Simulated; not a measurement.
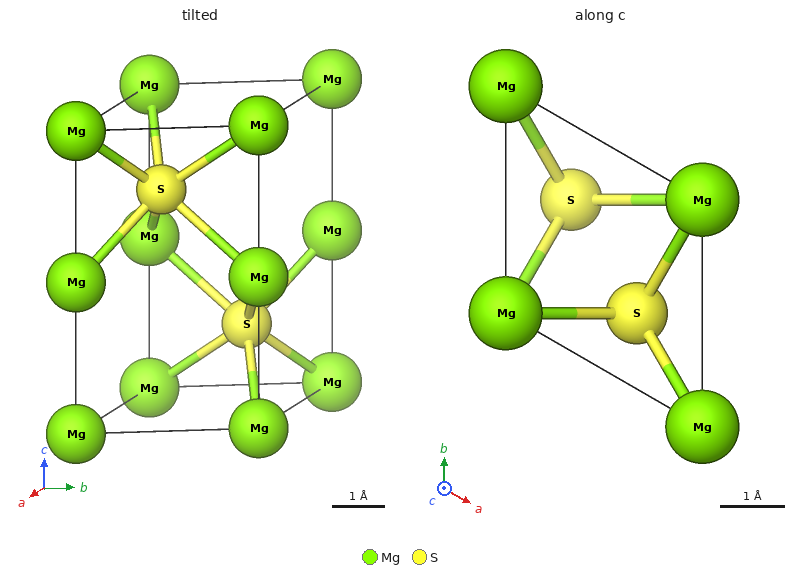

Drawn in the ball-and-stick manner and seen slightly off an axis and along the c axis. Atoms at the boundary of the conventional unit cell (the box) are drawn once for each face, edge or corner they touch.

MgS, nickel arsenide (NiAs) type, space group P6_3/mmc (No. 194), a = 3.586 Å, b = 3.586 Å, c = 6.147 Å, α = 90.00°, β = 90.00°, γ = 120.00°. Source of the structure: a structure type filled with these elements by a generator (whether the compound takes this form wasn't checked). The cell was then strained or its atoms displaced on purpose. It was run through an electronic-structure code as a DFT input.

This one geometry was computed with an electronic-structure code (DFT, plane waves, PAW) at three levels of theory: PBE, r2SCAN and HSE06. It was relaxed with r2SCAN and then strained.

### Which level gives the highest pressure at this volume, and what does that say about its equilibrium volume?

Highest: PBE (3.9 GPa), which points to the largest equilibrium volume. Lowest, with the smallest volume: r2SCAN (2.7 GPa) and HSE06 (2.3 GPa). Levels within 0.5 GPa of each other can't be told apart.

### How does the band gap change with the level of theory?

PBE: a gap of 3.38 eV, indirect; r2SCAN: a gap of 4.03 eV, indirect; HSE06: a gap of 4.43 eV, indirect.

### Collect the results in a table.

| level | cutoff (eV) | k-mesh of the run's cell | gap (eV) | pressure (GPa) |
| --- | --- | --- | --- | --- |
| PBE | 420 | 12×12×4 | 3.38 | 3.9 |
| r2SCAN | 500 | 12×12×4 | 4.03 | 2.7 |
| HSE06 | 420 | 6×6×4 | 4.43 | 2.3 |

Gaps are taken on the k-mesh, the band path or extra points of each run.

Wall-clock times with 4 atoms in the input: PBE single point, 2.6 s; r2SCAN single point, 5.8 s; HSE06 single point, 51 s. They ran on 4 threads of Arm Neoverse N1. Launch command: `dft run input.yaml --threads 4 --pin off --max-ram 3686MiB --backend cpu --events-out ev --progress --plain --runs-dir out`. Each time covers all that its run computed. The hosts were shared, and the program was a development build.
